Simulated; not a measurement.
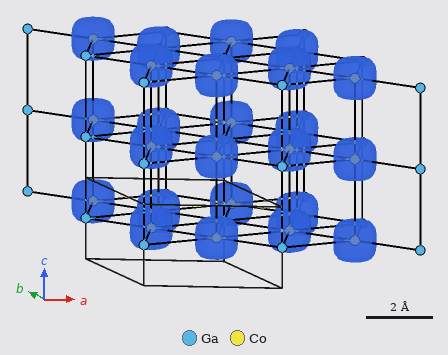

Figure. GaCo₂. Isosurfaces of the spin density (up minus down) at +0.2 (blue) and −0.2 e/Å³ (red), seen slightly off an axis. Sticks mark near contacts.

Space group P6/mmm; a structure generated by program, which may or may not match a known phase; spin-polarised.

All numbers below come from DFT PBE, scalar-relativistic, plane waves, PAW.

### Which atoms carry the moments, and with what signs?

The largest spin moments sit on Co: +1.5 μB (×2) in one cell of 3 atoms: parallel moments (a ferromagnetic arrangement) in this solution. The cell of the calculation (3 atoms) carries 2.8 μB of net spin moment. Only one sign reaches the isovalue.

Timing: the PBE cell relaxation behind this (3 atoms in its input) took 1.8 min (wall time) on one thread of AMD EPYC 7B13 (Zen 3), with a peak memory of 0.68 GiB. The host was shared with other jobs. The program was a development build.
